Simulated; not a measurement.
System: YbP, space group F-43m (No. 216) (cell built by us, not taken from a database).

Structure:
```cif
data_structure
_symmetry_space_group_name_H-M 'P 1'
_symmetry_Int_Tables_number 1
_cell_length_a 4.4464
_cell_length_b 4.4464
_cell_length_c 4.4464
_cell_angle_alpha 60.000
_cell_angle_beta 60.000
_cell_angle_gamma 60.000
_cell_volume 62.16
loop_
_atom_site_label
_atom_site_type_symbol
_atom_site_fract_x
_atom_site_fract_y
_atom_site_fract_z
_atom_site_occupancy
Yb1 Yb 0.00000 0.00000 0.00000 1
P1 P 0.25000 0.25000 0.25000 1
```

Method: periodic Kohn-Sham DFT of a crystal at fixed atoms, scaled to the stated factor times the given cell; pressure positive in compression, energy less spherical unpolarised free atoms. Level: PBE.

- method: all-electron LAPW
- relativity: scalar
- k mesh: 9×9×9
- occupations: Fermi–Dirac
- smearing width: 0.05 eV
- basis error target: 0.5 (meV/atom)
- nucleus: Gaussian

V(given) is 31.08 Å³/atom.

Predict the energy less free atoms and pressure against V/V(given). The V/V(given) takes the values 0.96, 0.98, 1.00, 1.02, 1.04.

A third-order Birch–Murnaghan fit gives V0 = 31.06 Å³/atom, B0 = 40.3 GPa and B′ = 3.7. The energy less free atoms is −4.1109 eV/atom at V/V(given) 0.96 and −4.1113 eV/atom at 1.04; the lowest computed point is at V/V(given) 1.00 (−4.1174 eV/atom). The pressure falls from 1.764 GPa at V/V(given) 0.96 to −1.492 GPa at 1.04, and changes sign near 1.00.

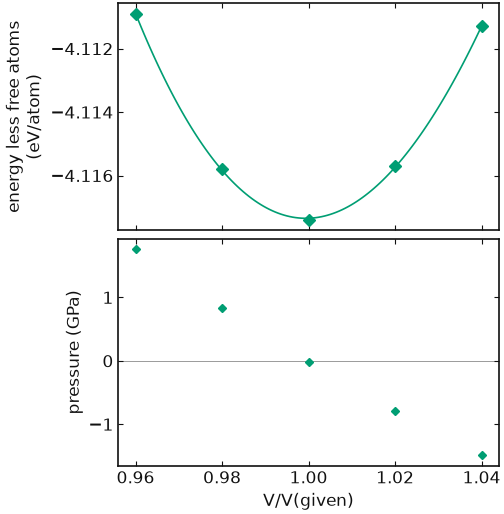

Limits of the calculation: no spin-orbit coupling on heavy atoms; open f shell, the state may not be the lowest.

Run times: 5 timed runs behind this (inputs of 2 atoms) took 29 to 40 s of wall time each (median 32 s), on one thread (processor not recorded). The program was a development build.
